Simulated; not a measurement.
**Si: single-point calculation**

The run: single-point calculation of Si (R-3m, 2 atoms in the cell). Method and program: DFT, r2SCAN, plane waves, PAW, no spin polarisation.

The structure was built on a prototype by a generator. The geometry comes from this level: r2SCAN (a point of a series of strains). It belongs to a series of runs on one base structure; here: epitaxial_111 strain +5.7%. Figures and captions count atoms from 1; the log counts them from 0 in places.

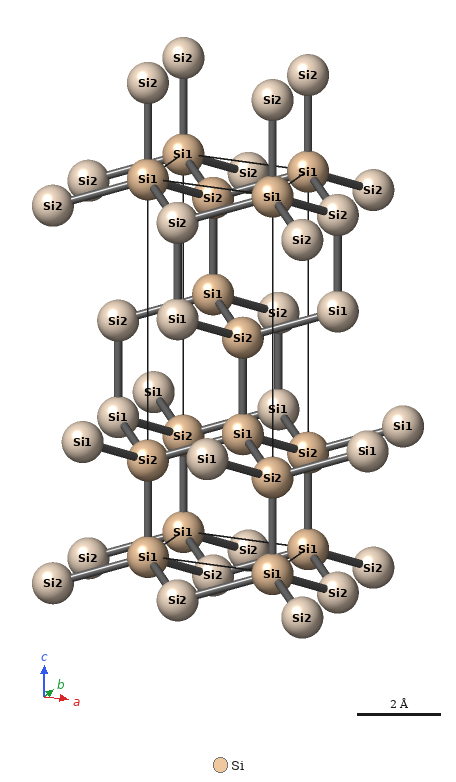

Fig. 1: The input geometry (ball-and-stick view of the cell 3 times as large as that of the calculation, set on its symmetry axes, seen slightly off an axis; neighbours outside the cell are drawn fainter; atoms are numbered from 1 in the order of the input).

Input file:
```yaml
crystal:
  lattice:
    - [-0.1404094613, 2.7376868477, 2.7376868477]
    - [2.7376868477, -0.1404094613, 2.7376868477]
    - [2.7376868477, 2.7376868477, -0.1404094613]
  atoms:
    - { symbol: Si, position: [-0.0027514, -0.0027514, -0.0027514] }
    - { symbol: Si, position: [0.2527514, 0.2527514, 0.2527514] }
kpoints:
  mp_grid: { grid: [8, 8, 8] }
  band_path:
    path:
      - [0.0, 0.0, 0.0]
      - [0.5, 0.0, 0.5]
      - [0.625, 0.25, 0.625]
      - [0.375, 0.375, 0.75]
      - [0.5, 0.5, 0.5]
      - [0.5, 0.25, 0.75]
    npoints: 1
hamiltonian:
  xc: r2scan
scf:
  occupations: { method: fixed }
  n_extra_bands: 4
output:
  forces: true
  stress: true
  eigenvalues: true
  write_density: true
  write_potential: true
  elf: true
  volumetric_format: npy
```

Hardware: 4 threads of an Arm (aarch64) CPU, shared host.

Launch command:
```bash
dft run input.yaml --threads 4 --pin off --max-ram 3686MiB --backend cpu --events-out ev --progress --plain --runs-dir out
```

The program's output:
```
scf.n_extra_bands = 4 over 4 filled bands (N_el = 8.0): the run solves 8 bands
Engine: dft, aarch64-unknown-linux-gnu
Pseudopotentials: kind: paw
Pseudopotential: Si, paw, valence charge 4, recommended cutoff 500 eV (meta_gga), Si.paw
Functional definition: r2SCAN
  parameter k0 = 0.174
  parameter k1 = 0.065
  parameter a1 = 4.9479
  exchange = r2scan_x(k0 = k0, k1 = k1, a1 = a1)
  correlation = r2scan_c
Crystal: 2 atoms, lattice volume = 44.192 Å³
Basis set: ecut = 500 eV, 1121 PW (Γ), exchange–correlation on 120×120×120 points (64 copies of the dense FFT grid, shifted against one another)
Bands: 8, of which v1, the nominal top of the filled ones, is band 4 counted from 1 (3 counted from 0)
Symmetry: 12 space group operations
Space group: R-3m (ITA 166), of the structure as read, at distance tolerance 3.5e-5 Å
k-points: 65 of 512
Non-local potential: Si, projectors of the file, l = 0: 2, l = 1: 2, l = 2: 2
PAW form: soft (Blöchl's): semilocal exchange-correlation on the pseudo side does not see the compensation charge
PAW frozen core: Si, regenerated for the run's functional (the file was generated under x = pbe(κ = 0.804, μ = 0.2195149727645171), c = pbe(β = 0.06672455060314922))
PAW one-centre angular grid: Si, 302 points (default); XC on 160 Gauss nodes
Initial density: superposition of atomic densities (neutral atoms: chi_scale 0, normalization atom), corrected by the library's trained network
Initial wavefunctions: pseudopotential atomic-orbital guess
Functional: x = r2scan, c = r2scan; τ floored in thin density (d = 2e-4 eV/Å³)
SCF iter   1: F=—  HF=-1277.950665 eV  |F-HF|=—  |Δ(HF+E_count)|=         —  Δρ=3.26e-3  dr2=4.95e-3  dr2_τ=8.91e-3  ethr=1.77e-3  ⟨swp⟩=4.3  Hψ=3753  notcnv=0  defer=116
preconditioner: auto → none  [insulator: Δε(μ)=0.402 eV  Ē_g=9.561 eV  n_scr=8 (ndim 8)  ℏωp=15.8 eV  f_vac=0.000  ε∞_Penn≈3.7]
SCF iter   2: F=—  HF=-1277.960370 eV  |F-HF|=—  |Δ(HF+E_count)|=   9.70e-3  Δρ=1.73e-3  dr2=1.12e-3  dr2_τ=4.47e-6  ethr=6.19e-5  ⟨swp⟩=2.4  Hψ=1428  notcnv=0  defer=125
SCF iter   3: F=—  HF=-1277.960241 eV  |F-HF|=—  |Δ(HF+E_count)|=   1.28e-4  Δρ=1.16e-4  dr2=5.21e-6  dr2_τ=3.47e-7  ethr=1.39e-5  ⟨swp⟩=3.0  Hψ=914  notcnv=0  defer=125
SCF iter   4: F=—  HF=-1277.960246 eV  |F-HF|=—  |Δ(HF+E_count)|=   4.23e-6  Δρ=2.88e-5  dr2=1.69e-7  dr2_τ=3.37e-9  ethr=6.51e-8  ⟨swp⟩=2.1  Hψ=754  notcnv=0  defer=52
iter 5 did not close the SCF: its close was put off for the readings that it lacked (scf_convergence_deferred on its scf_iter line)
SCF iter   5: F=-1277.960246 eV  HF=-1277.960246 eV  |F-HF|=1.05e-8  |Δ(HF+E_count)|=   2.09e-7  Δρ=5.15e-6  dr2=4.21e-9  dr2_τ=1.56e-10  ethr=2.12e-9  ⟨swp⟩=2.6  Hψ=756  notcnv=0  defer=52
SCF iter   6: F=-1277.960246 eV  HF=-1277.960246 eV  |F-HF|=4.90e-10  |Δ(HF+E_count)|=   1.11e-8  Δρ=1.36e-6  dr2=4.05e-10  dr2_τ=6.85e-12  ethr=5.26e-11  ⟨swp⟩=8.1  Hψ=4297  notcnv=0
SCF 1 converged in 6 iterations: F = -1277.960246 eV  dr2 = 4.05e-10
  greatest PAW one-centre occupation: 0.639 electrons in one spin orbital (limit 2), on the Si atom at site 1 (counted from 0), in its partial waves of l = 0
NSCF: frozen V_eff on 6 k-points
SCF converged after 6 iterations
Free energy (F): -1277.960246 eV
Harris-Foulkes:  -1277.960246 eV  (|F-HF|=4.90e-10)
Internal energy: -1277.960246 eV  (E = F + TS)
E sigma→0 (E₀):  -1277.960246 eV
Fermi energy:    5.455793 eV
--- Per-component energies (eV) ---
  E_band       = 1.268119
  E_kinetic    = 77.886646
  E_local      = -59.267647  (includes V_loc(G=0)·N_el)
  E_nonlocal   = 48.895360
  E_hartree    = 16.106443
  E_xc         = -101.632598
  E_vxc        = -97.621629  (∫ρ·V_xc dr)
  E_paw        = -1038.672721  (= ΣΔE_a)
  E_vpaw       = -4.679204  (= ΣTr[D̂ρ^β])
  E_aug_tail   = 0.000009  (compensation charges beyond the density's cutoff)
  E_vtau       = 3.841687  (kinetic-family band-sum trace: ∫τ·v_τ [+ j·A + Jᵃ·Aᵃ] dr)
  E_ewald      = -221.122871
  E_core_change = -0.152866  (= ΣΔE_core)
  E_smearing   = -0.000000  (= −TS)
  E_closure    = 0.000000  (closes the sum)
  Σ components = -1277.960246   (vs F -1277.960246, Δ=0.00e0)
--- Forces (eV/Å), atoms counted from 1 ---
  atom   1  Si    -0.00101547    -0.00101547    -0.00101547
  atom   2  Si     0.00101547     0.00101547     0.00101547
  max |Σ_I F_I| component: 2.78e-17 eV/Å
--- Stress (GPa, compression-positive) ---
       -7.106488       3.554685       3.554685
        3.554685      -7.106488       3.554685
        3.554685       3.554685      -7.106488
  P = ⅓ Tr σ = -7.1065 GPa (-71.065 kbar)
--- Band table (eV; the first three rows and the last of 65) ---
  k-point 0: bands = ["-6.7042", "5.0189", "5.0189", "5.4558", "7.2908", "7.5940", "7.5940", "9.1350"]
  k-point 1: bands = ["-6.5145", "3.3877", "4.7886", "5.1266", "7.5425", "7.9787", "8.5837", "9.7695"]
  k-point 2: bands = ["-5.9650", "1.1289", "4.4013", "4.6576", "7.3107", "8.5685", "9.1629", "11.6904"]
  k-point 64: bands = ["-4.0731", "-1.6166", "3.6139", "3.6139", "5.8990", "8.4636", "8.4636", "12.7246"]
```

File bands.tsv:
```
# k_distance	band_0	band_1	band_2	band_3	band_4	band_5	band_6	band_7
# fermi_ev = 5.455793
# lock_threshold_ev = 1e-6
# [0, 0, 0] at k_distance = 0.000000
# [0.5, 0, 0.5] at k_distance = 1.121017
# [0.625, 0.25, 0.625] at k_distance = 1.527507
# [0.375, 0.375, 0.75] at k_distance = 2.195943
# [0.5, 0.5, 0.5] at k_distance = 2.864380
# [0.5, 0.25, 0.75] at k_distance = 3.636224
# levels_relative_to = fermi_ev
# free_energy_ev = -1277.960246
# largest_residual_norms_ev = 1.171e-3 1.195e-3 1.127e-3 1.429e-3 1.252e-3 6.226e-4 1.659e-3 1.793e-3
0.000000	-12.159949	-0.436897	-0.436897	0.000000	1.834985	2.138254	2.138254	3.679237
1.121017	-8.271320	-8.003257	-3.327458	-2.728823	0.427763	1.151851	9.205049	9.659153
1.527507	-8.432356	-7.601814	-4.261780	-2.883603	0.911986	4.675872	6.937821	7.043136
2.195943	-8.432356	-7.601814	-4.261780	-2.883603	0.911986	4.675872	6.937821	7.043136
2.864380	-9.528874	-7.072351	-1.841940	-1.841940	0.443211	3.007826	3.007826	7.268803
3.636224	-8.229194	-7.775522	-3.960131	-3.852104	3.844147	4.012022	4.932072	5.349513
```

File rho_z.tsv:
```
# z_ang	rho[e/angstrom^3]
# format = dft-planar-average/11
# lattice	-0.140409461	2.737686848	2.737686848
# lattice	2.737686848	-0.140409461	2.737686848
# lattice	2.737686848	2.737686848	-0.140409461
# sites	2
# site	14	-0.014678621	-0.014678621	-0.014678621
# site	14	1.348419679	1.348419679	1.348419679
0.000000	2.375950e-1
0.129141	2.603928e-1
0.258281	2.790294e-1
0.387422	2.904886e-1
0.516563	2.928790e-1
0.645703	2.858070e-1
0.774844	2.704390e-1
0.903984	2.493002e-1
1.033125	2.257038e-1
1.162266	2.028527e-1
1.291406	1.829829e-1
1.420547	1.669208e-1
1.549688	1.541267e-1
1.678828	1.432732e-1
1.807969	1.332396e-1
1.937110	1.238228e-1
2.066250	1.156464e-1
2.195391	1.095301e-1
2.324531	1.060026e-1
2.453672	1.052873e-1
2.582813	1.074236e-1
2.711953	1.122888e-1
2.841094	1.195249e-1
2.970235	1.284282e-1
3.099375	1.381911e-1
3.228516	1.485441e-1
3.357657	1.601906e-1
3.486797	1.744814e-1
3.615938	1.924587e-1
3.745078	2.140150e-1
```

File v_z.tsv:
```
# z_ang	v_es[eV]	v_tot[eV]
# format = dft-planar-average/11
# xc	r2scan
# density_cutoff_ev	2000
# datasets	Si=:simpson_from_first_knot:soft:shift=0
# lattice	-0.140409461	2.737686848	2.737686848
# lattice	2.737686848	-0.140409461	2.737686848
# lattice	2.737686848	2.737686848	-0.140409461
# sites	2
# site	14	-0.014678621	-0.014678621	-0.014678621
# site	14	1.348419679	1.348419679	1.348419679
0.000000	-3.322908e0	-1.460155e1
0.129141	-3.975563e0	-1.556256e1
0.258281	-4.519811e0	-1.629107e1
0.387422	-4.866618e0	-1.669886e1
0.516563	-4.940122e0	-1.677155e1
0.645703	-4.723842e0	-1.654111e1
0.774844	-4.265903e0	-1.595875e1
0.903984	-3.660195e0	-1.511161e1
1.033125	-2.955129e0	-1.402659e1
1.162266	-2.065836e0	-1.268861e1
1.291406	-9.232773e-1	-1.105968e1
1.420547	4.378523e-1	-9.107001e0
1.549688	1.950611e0	-7.039413e0
1.678828	3.505957e0	-4.972194e0
1.807969	4.942798e0	-3.072954e0
1.937110	6.086361e0	-1.647192e0
2.066250	6.878410e0	-6.691712e-1
2.195391	7.398365e0	-1.115948e-2
2.324531	7.688171e0	3.546365e-1
2.453672	7.745167e0	4.289345e-1
2.582813	7.572581e0	2.076936e-1
2.711953	7.167378e0	-3.029766e-1
2.841094	6.522679e0	-1.113201e0
2.970235	5.559302e0	-2.293883e0
3.099375	4.250944e0	-3.978602e0
3.228516	2.731887e0	-6.003164e0
3.357657	1.180793e0	-8.074807e0
3.486797	-2.663848e-1	-1.011421e1
3.615938	-1.525450e0	-1.191761e1
3.745078	-2.540773e0	-1.338837e1
```

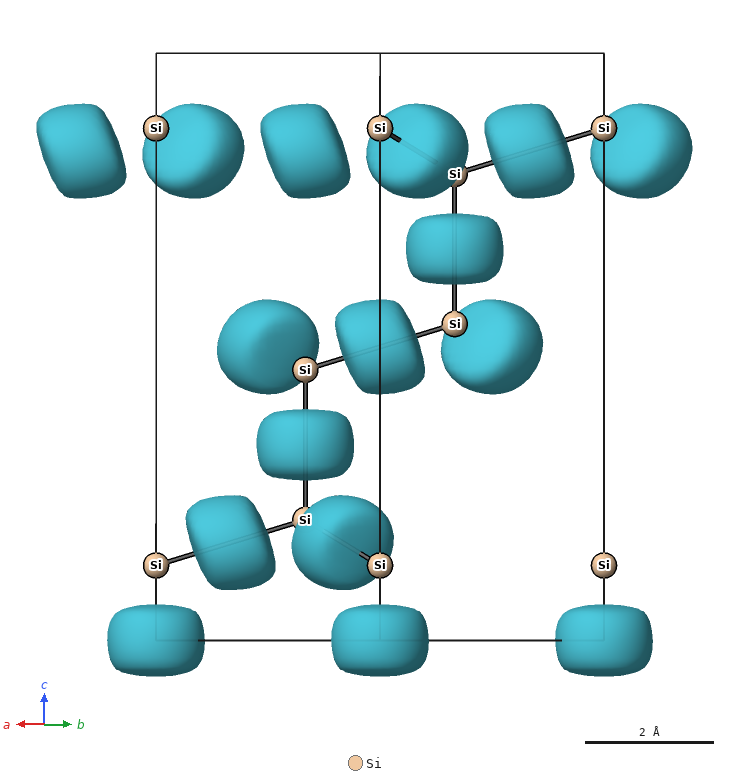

Fig. 2: Isosurface of the ELF at 0.75 (cyan), seen along [110]. Only the valence region is drawn (cores and ρ < 0.01 e/Å³ removed). Sticks mark near contacts. The outline is the cell set on symmetry axes. Values along some short contacts: Si–Si (2.36 Å): the ELF peaks at about 0.95 between the atoms (localised, shared-pair bonding). Si–Si (2.46 Å): the ELF peaks at about 0.95 between the atoms (localised, shared-pair bonding). In a PAW calculation such maps are meaningful between the atoms, not at the nuclei.

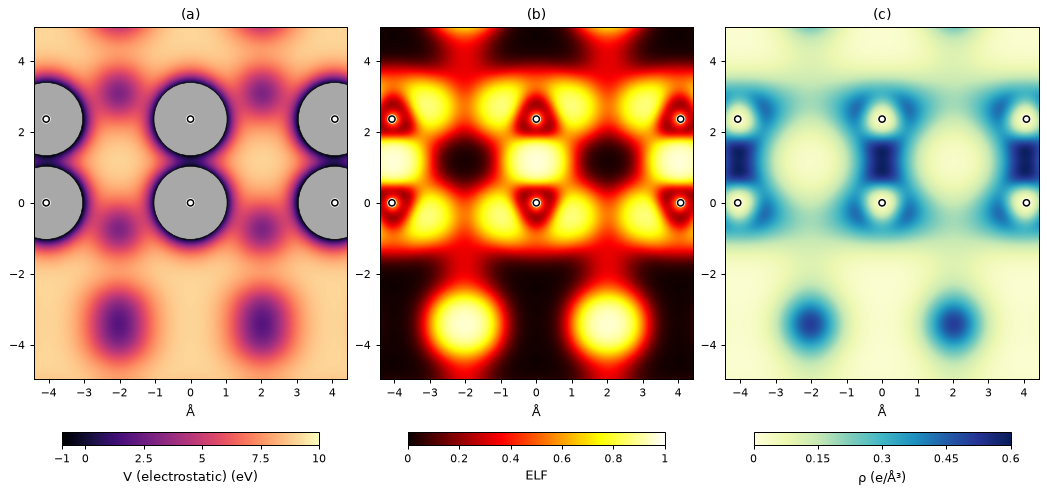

Fig. 3: (a) electrostatic potential (local pseudopotential plus Hartree) felt by an electron; (b) ELF; (c) valence charge density (pseudo) on the (100) plane of the conventional cell. Circles mark the nuclei in the plane (Si). Grey discs, where drawn, cover atomic cores. Atoms in the plane: Si. Away from the nuclei the density in this plane falls to 0.02 e/Å³ at its lowest. Outside the cores the potential energy rises away from the atoms and is highest about 2.4 Å from the nearest atoms; outside the discs it spans about 10 eV, and its zero is arbitrary.

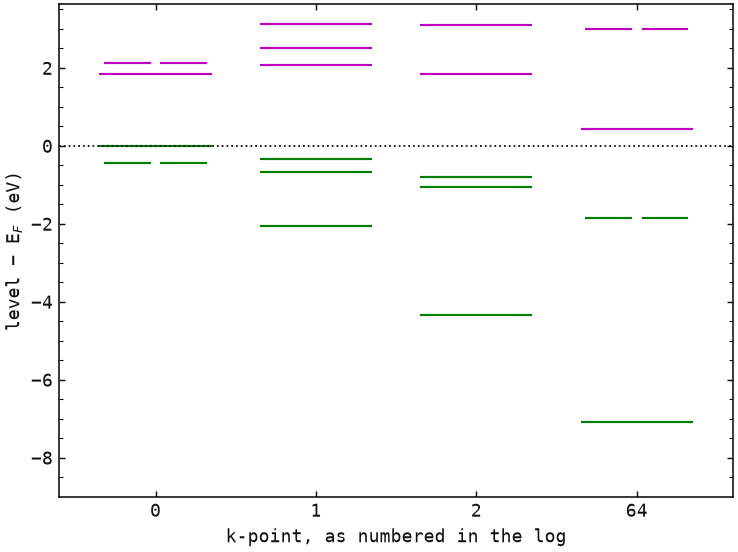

Fig. 4: Kohn–Sham levels near the Fermi level (dotted) at the few k-points that the log prints; levels within 0.02 eV of each other stand side by side. Among these points the highest filled and lowest empty levels are 0.44 eV apart; the gap on the full mesh, 0.43 eV, has an edge at a point that isn't printed.

Key numbers:

| quantity | value |
| --- | --- |
| outcome | converged |
| space group (tolerance 0.01 Å) | R-3m (166) |
| electrons treated | 8 |
| free energy | −1277.9602 eV |
| Fermi energy | 5.456 eV |
| gap on the k-point mesh | 0.43 eV |
| pressure | −7.11 GPa |
| largest force (length of the vector) | 0.002 eV/Å |
| wall time | 1.9 s (CPU time 6.7 s) |
| peak memory | 0.43 GiB |

The cell is under a tension of 7.1 GPa at this level, so it is not at its volume of zero pressure.
